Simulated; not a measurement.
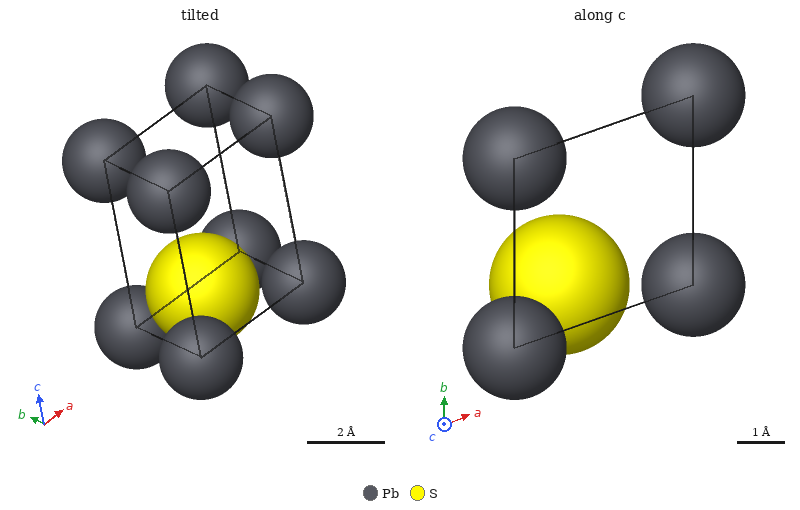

Figure: space-filling view slightly off an axis and along the c axis. The edges of the simulation cell are marked.

Input for the calculation:
```yaml
crystal:
  lattice:
    - [0.0, 3.3009775006, 3.3009775006]
    - [3.3009775006, 0.0, 3.3009775006]
    - [3.3009775006, 3.3009775006, 0.0]
  atoms:
    - { symbol: Pb, position: [0.0, 0.0, 0.0] }
    - { symbol: S, position: [0.25, 0.25, 0.25] }
kpoints:
  mp_grid: { grid: [6, 6, 6] }
hamiltonian:
  xc: pbe
scf:
  occupations: { method: fixed }
gw:
  n_empty_bands: 116
  ecut_chi: 80
  qp_bands: [v2, c2]
  qp_kpoints: band_edges
  screening: { model: contour_deformation }
```
Run as:
```sh
dft run input.yaml --threads 2 --pin off --max-ram 3686MiB --backend cpu --events-out ev --progress --plain --runs-dir out
```

All computed values are from G0W0 on PBE, plane waves, PAW. Settings: a kinetic-energy cutoff of 420 eV, 6×6×6 k-mesh, no spin polarisation.

What is the electronic character?

A semiconductor with a GW gap of 1.21 eV on the k-mesh; by the Kohn–Sham levels that the GW step starts from, with a gap of 0.91 eV, indirect; the smallest direct gap is 1.26 eV.

The cell started as a structure type filled with these elements by a generator (whether the compound takes this form wasn't checked). Earlier steps of the study may have refined or changed the cell and positions. It went into a calculation with the program.

The run behind this (2 atoms in its input) took 46 s on 2 threads of Intel Xeon Platinum 8375C (Ice Lake), with a peak memory of 0.48 GiB. The host was shared with other jobs. The program was a development build.
